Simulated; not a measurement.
Here is a crystal structure:

```
Ge Pt
1.0
     5.74021    0.00000    0.00000
     0.00000    6.15541    0.00000
     0.00000    0.00000    2.89444
Ge Pt
4 2
Direct
  0.16505 0.62799 0.00000
  0.83495 0.37201 0.00000
  0.33495 0.12799 0.50000
  0.66505 0.87201 0.50000
  0.00000 0.00000 0.00000
  0.50000 0.50000 0.50000
```

Describe what this structure looks like.

Its composition is Ge2Pt. The structure has Pnnm (No. 58) symmetry and a primitive orthorhombic lattice. It has 6 atoms to the cell (4 Ge, 2 Pt). The coordination shell of Ge holds three Pt and one Ge (2.48 to 2.53 Å to Pt, 2.46 Å to Ge). Each Pt has six Ge in a distorted octahedral arrangement at 2.48 to 2.53 Å. Some metal-metal contacts may not be counted. The bonds build a three-dimensional framework.

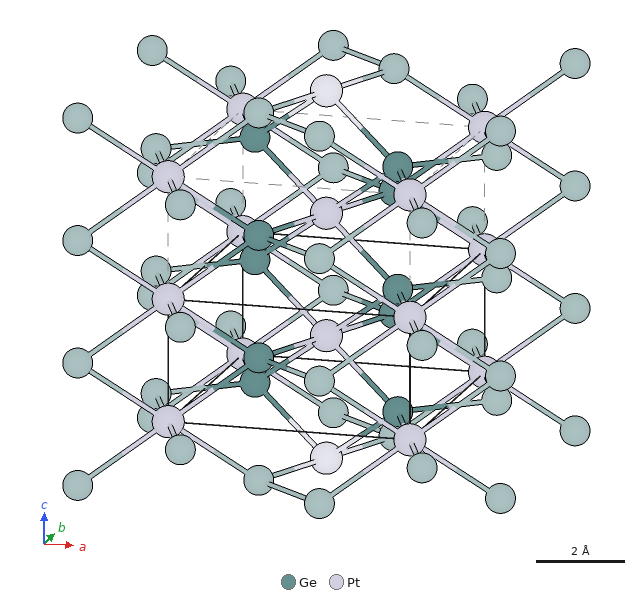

Structure drawing (ball-and-stick), viewed slightly off an axis. One conventional unit cell is drawn solid; the view covers 1×1×2 cells. Atoms outside the box are added where they are bonded to one inside, in fainter colours.

Starting structure: a structure as deposited in the Crystallography Open Database. The cell was then strained or its atoms displaced on purpose. The atoms were relaxed in a fixed cell with DFT, PBE, plane-wave PAW, scalar-relativistic.

At this level of theory the run's own cell isn't at rest (compressed, at 9 GPa), so its distances can differ from those at equilibrium, the more so the softer the solid.

The run behind this (6 atoms in its input) needed 35 s of wall time on one thread of AMD EPYC 9R45 (Zen 5), with a peak memory of 1.3 GiB. The command was `dft run input.yaml --threads 1 --pin off --max-ram 3072MiB --backend cpu --events-out ev --progress --plain --runs-dir out`. The host was shared with other jobs. The program was a development build.
